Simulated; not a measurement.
Input

```
crystal:
  lattice:
    - [0.0, 3.1892664303, 3.3286373733]
    - [3.1892664303, 0.0, 3.3286373733]
    - [3.1892664303, 3.1892664303, 0.0]
  atoms:
    - { symbol: Cs, position: [0.0, 0.0, 0.0] }
    - { symbol: H, position: [0.5, 0.5, 0.5] }
kpoints:
  mp_grid: { grid: [6, 6, 6] }
  band_path:
    path:
      - [0.0, 0.0, 0.0]
      - [0.5, 0.0, 0.5]
      - [0.625, 0.25, 0.625]
      - [0.375, 0.375, 0.75]
      - [0.5, 0.5, 0.5]
      - [0.5, 0.25, 0.75]
      - [0.0, 0.0, 0.5]
    npoints: 1
hamiltonian:
  xc: hse06
scf:
  occupations: { method: fixed }
  n_extra_bands: 4
output:
  forces: true
  stress: true
  eigenvalues: true
  write_density: true
  write_potential: true
  elf: true
  volumetric_format: npy
```

Launched as:

```sh
dft run input.yaml --threads 4 --pin off --max-ram 3686MiB --backend cpu --events-out ev --progress --plain --runs-dir out
```

Below, planes, directions and counts refer to the conventional cell (a = 4.51 Å, b = 4.51 Å, c = 6.66 Å, α = 90.00°, β = 90.00°, γ = 90.00°).

Space group I4/mmm; started from the rocksalt prototype, which need not be the ambient phase; changed on purpose from its base cell (uniaxial z strain +4.4%).

Theory: DFT, HSE06, plane waves, PAW.

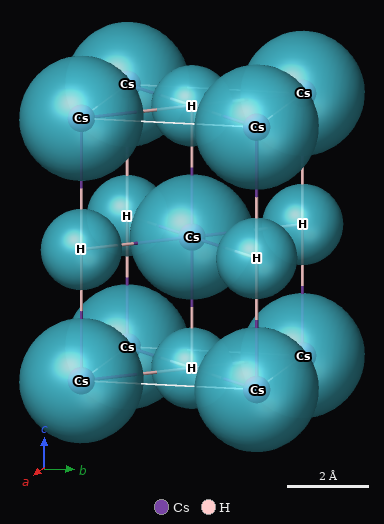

CsH. Isosurface of the valence pseudo-density at 0.1 e/Å³ (cyan), seen slightly off an axis. Sticks mark near contacts.

The density is the valence pseudo-density of a PAW calculation; it isn't the true density close to the nuclei.

Question: How is the density connected at this value?

Answer: At this value the density breaks into separate islands; it holds about 85 % of the electrons treated as valence (semicore included). It bridges none of the near contacts. It is pinched off along the sampled Cs–H (3.19 Å) and Cs–H (3.33 Å) contacts. On the grid the lowest density along these lines, outside the cores, is 0.07 e/Å³ (Cs–H, 3.19 Å) and 0.05 e/Å³ (Cs–H, 3.33 Å).

Question: Does the calculation make it a metal, or give it a gap?

Answer: It is gapped, with a Kohn–Sham gap of 3.3 eV on the k-point mesh (the band edges may lie off the mesh, which would make the gap smaller).

Time and hardware: the HSE06 single point behind this (2 atoms in its input) took 4 min of wall time on 4 threads (processor not recorded). The program was a development build.
